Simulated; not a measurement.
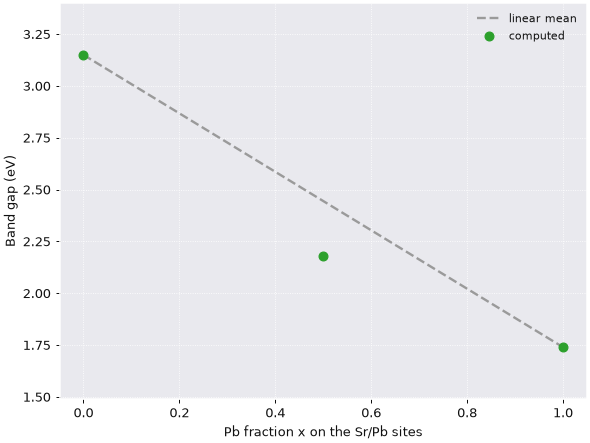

Band gap against composition for ordered alloys between SrTe (x = 0) and PbTe (x = 1) on the rocksalt lattice, each cell relaxed with r2SCAN. Gaps are the smallest over the k points computed, and direct or indirect in the zone of each ordered cell. Computed with an electronic-structure code: PBE0, built-in PAW set, no spin polarisation, no spin-orbit coupling.

**How large is the bowing?**

With b = (linear mean − gap)/[x(1 − x)], the cells give 1.1 eV for SrPbTe₂ ([001] layers).

| cell | x | atoms | space group | volume (Å³/atom) | gap (eV) | kind |
| --- | --- | --- | --- | --- | --- | --- |
| SrTe | 0.00 | 2 | Fm-3m | 37.69 | 3.15 | indirect |
| SrPbTe₂ | 0.50 | 4 | P4/mmm ([001] layers) | 36.41 | 2.18 | direct |
| PbTe | 1.00 | 2 | Fm-3m | 34.90 | 1.74 | direct |

The end compounds differ in kind (SrTe indirect, PbTe direct), so a band edge changes place along the series and b mixes that crossover with true bowing. The end compounds differ by 2.5 % in lattice parameter (cube root of the volume). Small ordered cells aren't random alloys; their gaps depend on the ordering. The PAW data sets were made with another functional. Spin-orbit coupling is left out, which matters for Pb and Te. SrTe and SrPbTe₂: the k mesh is thin for exact exchange. SrPbTe₂: the cell was built by a generator and needn't be a form met in nature.

Timing: 3 timed runs behind this (PBE0 single point; inputs of 2 to 4 atoms) needed 26 s to 3.2 min of wall time each, on 2 to 4 threads of Intel Xeon Platinum 8559C (Emerald Rapids), where recorded. Launch command of the longest: `dft run input.yaml --threads 2 --pin off --max-ram 2211MiB --backend cpu --events-out ev --progress --plain --runs-dir out`. Some hosts were shared, so the times are rough. The program was a development build.
